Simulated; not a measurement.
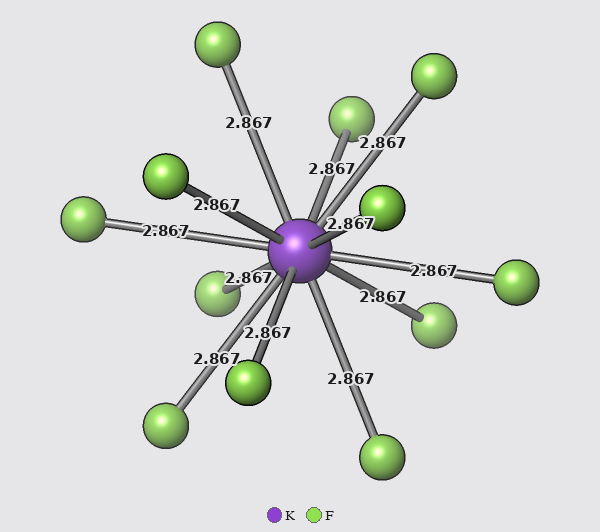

The surroundings of site K1 (at 0.000, 0.000, 0.000) in KMgF₃ (Pm-3m), with bond lengths in Å.

Origin of the cell: the end point of a relaxation with DFT, PBE, plane waves, PAW; the starting structure was generated, so it need not be a known form of this composition.

```yaml
crystal:
  lattice:
    - [4.05386, 0.00000, 0.00000]
    - [0.00000, 4.05386, 0.00000]
    - [0.00000, 0.00000, 4.05386]
  atoms:
    - { symbol: K, position: [0.00000, 0.00000, 0.00000] }
    - { symbol: Mg, position: [0.50000, 0.50000, 0.50000] }
    - { symbol: F, position: [0.50000, 0.50000, 0.00000] }
    - { symbol: F, position: [0.50000, 0.00000, 0.50000] }
    - { symbol: F, position: [0.00000, 0.50000, 0.50000] }
```

Bond valence s = exp((R0 − d)/b), R0 fitted to published crystal structures with b = 0.37 Å; R0 in Å: K+–F 1.971.

Calculate the bond-valence sum of K1 from the bonds drawn.

Answer. 12 × 0.089 = 1.07 v.u., against a formal valence of 1: a close match.

Further R0 (Å): Mg2+–F 1.573.

And over the whole structure?

Answer.
```json
{"site": "K1", "x, y, z": "0.000, 0.000, 0.000", "formal valence": "+1", "bond-valence sum": "1.07", "difference": "0.07"}
{"site": "Mg1", "x, y, z": "0.500, 0.500, 0.500", "formal valence": "+2", "bond-valence sum": "1.77", "difference": "-0.23"}
{"site": "F1", "x, y, z": "0.500, 0.500, 0.000", "formal valence": "−1", "bond-valence sum": "0.95", "difference": "-0.05"}
```

These sums include all anions within 5 Å. The global instability index (root mean square of the differences over all atoms) is 0.12 v.u.: moderate strain, common in real structures. Cells relaxed with PBE tend to have slightly long bonds, which would lower such sums; a cell held at other lengths needn't follow.

Time and hardware: the PBE relaxation behind this (5 atoms in its input) needed 5 s of wall time on 4 threads of Arm Neoverse V2, with a peak memory of 0.34 GiB. The command was `dft run input.yaml --threads 4 --pin off --max-ram 7372MiB --backend cpu --events-out ev --progress --plain --runs-dir out`. The host was shared with other jobs. The program was a development build.
